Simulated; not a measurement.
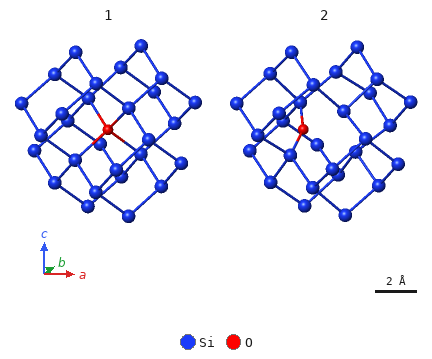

Two geometries of a defect cell of composition Si₂₁₅O (cell charge −2), drawn at one scale. One is the start of a relaxation, the other its converged end. A ball-and-stick model of the atoms within 5.0 Å of the atom that moves most (axes of the cell of the calculation (origin shifted)), seen slightly off an axis.

Level of theory: DFT, PBEsol, PAW, plane waves. Settings: plane-wave cutoff 420 eV; k-point mesh 1 × 1 × 1; mesh shifted by (0.25, 0.25, 0.25); no spin polarisation; atoms relaxed in a fixed cell; force threshold 0.03 eV/Å; at most 80 steps.

Q: Which geometry has the lower energy?

A: Structure 2 is the relaxed one. The O atom moves most: 1.07 Å along −a. By element the largest moves are O 1.07 Å, Si 0.32 Å. The cell stays as it was. Among the contacts that change: O–Si 2.347 → 1.686 Å, O–Si 2.322 → 1.679 Å, O–Si 2.360 → 2.943 Å, O–Si 2.363 → 2.906 Å. Among the angles between lasting bonds that change: Si–Si–Si 110.1° → 101.6°, Si–Si–Si 109.4° → 101.8°, Si–Si–Si 111.0° → 104.2°. The energy falls by 3.380 eV per cell of the calculation in 15 accepted moves (17 points after the start). The largest force component goes from 1.1 to 0.016 eV/Å. The line search rejected the trial steps at points 13, 16 of the run, counted from 0. The run took 97 s on 1 × NVIDIA GB300 Max-Q with 8 threads of Arm Neoverse-V2, peak memory 3.3 GiB.

Limits of the set-up: the cell is charged, on a uniform background, and energies carry no finite-size correction.
